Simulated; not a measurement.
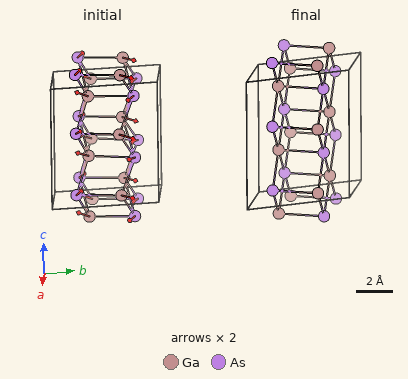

The structure of a crystal of GaAs (built on the TlCl-63 type type) before (left) and after (right) a relaxation, at one scale. The red arrows give the displacements (the part carried along by the change of the cell is left out), 2 times their true length.

A ball-and-stick model of the cell of the calculation, reduced to other axes, seen from a free direction. Lengths and directions refer to the drawn axes.

Case: shaken.

The calculation used DFT, PBEsol, plane waves, PAW. Settings: plane-wave cutoff 420 eV; k-point mesh 6 × 6 × 4; occupations fermi dirac; smearing width 0.05 eV; no spin polarisation; cell and atoms relaxed; force threshold 0.01 eV/Å; at most 120 steps.

### Summarise the run.

The run was cut off at its time limit before the relaxation converged, so the last structure is only a point on the way. A Ga atom moves most relative to the cell: 0.63 Å roughly along [2 1 0]. Largest moves by element: Ga 0.63 Å, As 0.53 Å. The volume changes by −4.1 %, with a 3.606 → 3.696 Å (+2.5 %), b 6.276 → 6.322 Å (+0.7 %), c 7.149 → 7.581 Å (+6.0 %), α 90.8° → 90.0°, γ 106.5° → 122.9°. Near-neighbour distances that change, for instance: As–Ga 3.961 → 2.656 Å, As–Ga 3.911 → 2.657 Å, As–Ga 3.804 → 2.657 Å, As–As 3.241 → 3.685 Å. New near contacts form, among them: As–Ga (3.80 → 2.66 Å), As–Ga (3.89 → 2.66 Å), As–Ga (3.91 → 2.66 Å), As–Ga (3.96 → 2.66 Å). Bond angles that change, for instance: As–Ga–As 145.9° → 180.0°, Ga–As–Ga 146.8° → 180.0°, Ga–As–Ga 148.4° → 180.0°. Within 0.06 Å the space group is P1 at the start and R-3m at the end; at a tighter tolerance it can be lower. The energy falls by 75.9 meV per atom in 15 accepted moves (17 points after the start). The largest force component goes from 0.64 to 0.00051 eV/Å. The pressure goes from 1.65 to −0.01 GPa. The line search rejected the trial steps at points 10, 14 of the run, counted from 0.

Run time: the PBEsol relaxation behind this (8 atoms in its input) was stopped at its time limit after 25 min of wall time on 2 threads of AMD EPYC (Zen 3), with a peak memory of 0.9 GiB. Launch command: `dft run input.yaml --threads 2 --pin off --max-ram 2211MiB --backend cpu --events-out ev --progress --plain --runs-dir out`. The host was shared, and the program was a development build.
